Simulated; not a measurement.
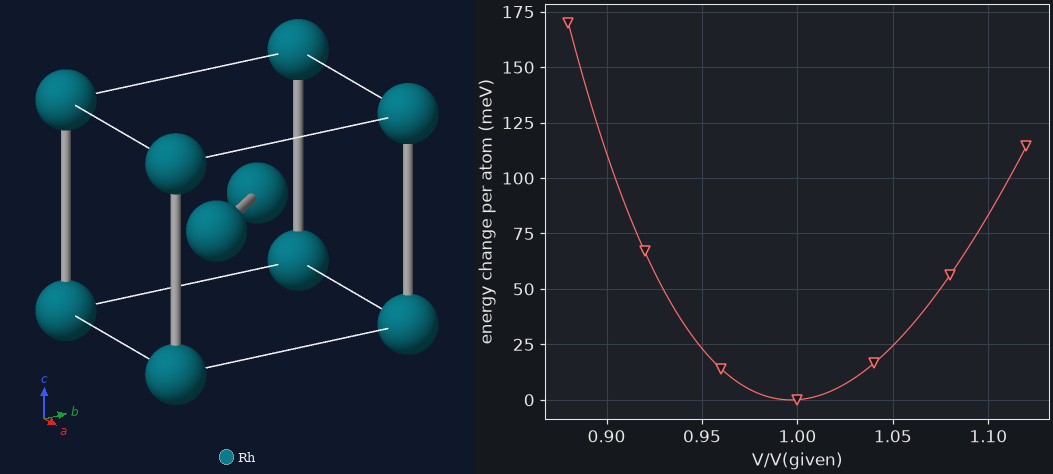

The plot gives the computed energy change per atom against V/V(given) for Rh, space group P6/mmm (No. 191). The conventional cell is drawn beside the plot.

The given structure:
```
Rh
1.0
     4.41698    0.00000    0.00000
    -2.20849    3.82522    0.00000
     0.00000    0.00000    2.71316
Rh
3
Direct
  0.00000 0.00000 0.00000
  0.33333 0.66667 0.50000
  0.66667 0.33333 0.50000
```

How it was computed, with an electronic-structure code: plane-wave DFT, scalar-relativistic PAW made under PBE with cores redone for the functional, no dispersion; the given relaxed cell is scaled uniformly, energy at zero smearing counts from the unscaled cell, pressure at the given Fermi-Dirac smearing is positive in compression. Level: BLYP, no spin polarisation.

- wave cutoff: 420 eV
- smearing width: 0.1 eV
- k mesh: 9×9×13

V(given) is 15.28 Å³/atom.

From this curve and the settings, what does the calculation give for the pressure at the same points?

The pressure falls from 35.22 GPa at V/V(given) 0.88 to −16.59 GPa at 1.12, and changes sign near 1.00.

```
V/V(given)  pressure (GPa)
      0.88           35.22
      0.92           20.45
      0.96            8.92
      1.00           -0.06
      1.04           -7.04
      1.08          -12.44
      1.12          -16.59
```

Run times: 7 timed runs behind this (BLYP equation of state; inputs of 3 atoms) took 1.5 to 2.1 s of wall time each (median 1.6 s), on 2 threads (processor not recorded). The program was a development build.
